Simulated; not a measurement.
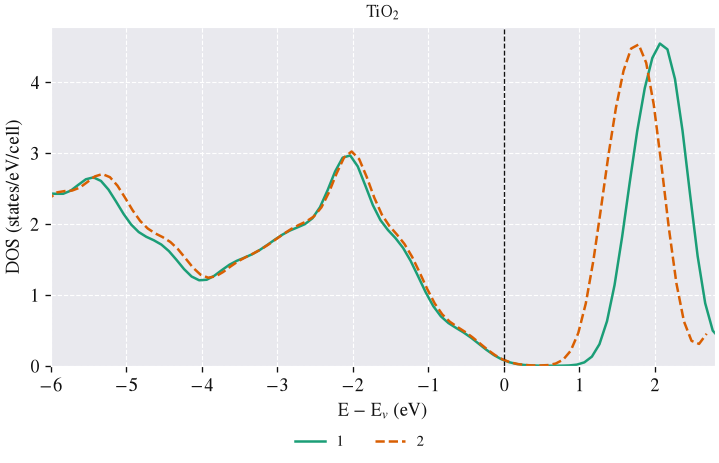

Total densities of states of TiO$_{2}$ (fluorite type before straining), space group I4/mmm, 3 atoms in the primitive cell, relaxed with r2SCAN, then under −1.78 % uniaxial x strain (a = 3.390 Å, c = 4.708 Å (tetragonal axes)), by two methods on the same cell. The DOS curves are built from the levels of the k mesh with Gaussians 0.55 eV wide, which also blur the band edges; ripples of that width can come from the mesh. Each is counted from its own valence-band top.

> Which curve is which? The methods: PBE, r2SCAN.

1 is r2SCAN; 2 is PBE. r2SCAN gives a gap of 1.33 eV and PBE gives a gap of 0.97 eV.

Settings. r2SCAN: built-in PAW set, no spin polarisation, no spin-orbit coupling, 10×10×10 k mesh, 500 eV cutoff, fixed occupations. PBE: built-in PAW set, no spin polarisation, no spin-orbit coupling, 10×10×10 k mesh, 420 eV cutoff, Fermi-Dirac smearing of 0.02 eV.

Gaps are the smallest over all k points computed. The cell is at 5 GPa in r2SCAN and 11 GPa in PBE. LDA, GGA and most meta-GGA functionals understate gaps. The cell was built by a generator and needn't be a form met in nature. r2SCAN: the PAW data sets were made with another functional.

Wall times with 3 atoms in the input: PBE single point, 0.93 s; r2SCAN single point, 2.3 s. They ran on 4 threads (processor not recorded). Launch command of the longer: `dft run input.yaml --threads 4 --pin off --max-ram 3686MiB --backend cpu --events-out ev --progress --plain --runs-dir out`. The times give a sense of scale, and aren't a controlled comparison. The program was a development build.
